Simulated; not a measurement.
Consider TiMo.

```yaml
crystal:
  lattice:
    - [3.16491, 0.00000, 0.00000]
    - [0.00000, 3.16491, 0.00000]
    - [0.00000, 0.00000, 3.16491]
  atoms:
    - { symbol: Ti, position: [0.50000, 0.50000, 0.50000] }
    - { symbol: Mo, position: [0.00000, 0.00000, 0.00000] }
```

Space group Pm-3m; a structure generated by program, which may or may not match a known phase; computed without spin polarisation.

Level of theory: DFT r2SCAN, scalar-relativistic, plane waves, PAW.

Q: Predict the valence pseudo-density and electron localisation function between the atoms.

A: Ti–Mo (2.74 Å): ρ at the midpoint is about 0.29 e/Å³; the ELF is about 0.25 at the midpoint; no shared electron pair shows on this line.
Bader's partition of the density gives Ti +1.08 and Mo −1.08 e.

Q: Does the calculation give a band gap?

A: It has no gap at the Fermi level in this calculation.

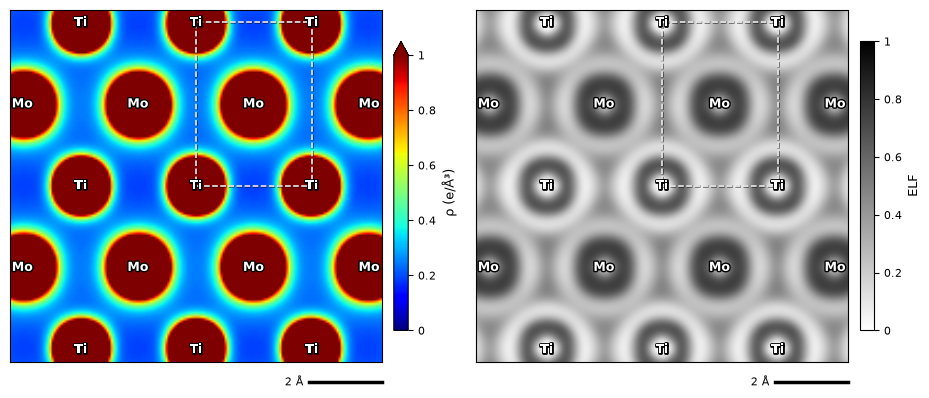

Computed valence pseudo-density and electron localisation function on the (11̄0) plane of the conventional cell, in this order. 

Run time: the r2SCAN single point behind this (2 atoms in its input) took 35 s (wall time) on one thread of Intel Xeon at 2.7 GHz, with a peak memory of 0.52 GiB. Launch command: `dft run input.yaml --threads 1 --pin off --max-ram 2560MiB --backend cpu --events-out ev --progress --plain --runs-dir out`. The host was shared, and the program was a development build.
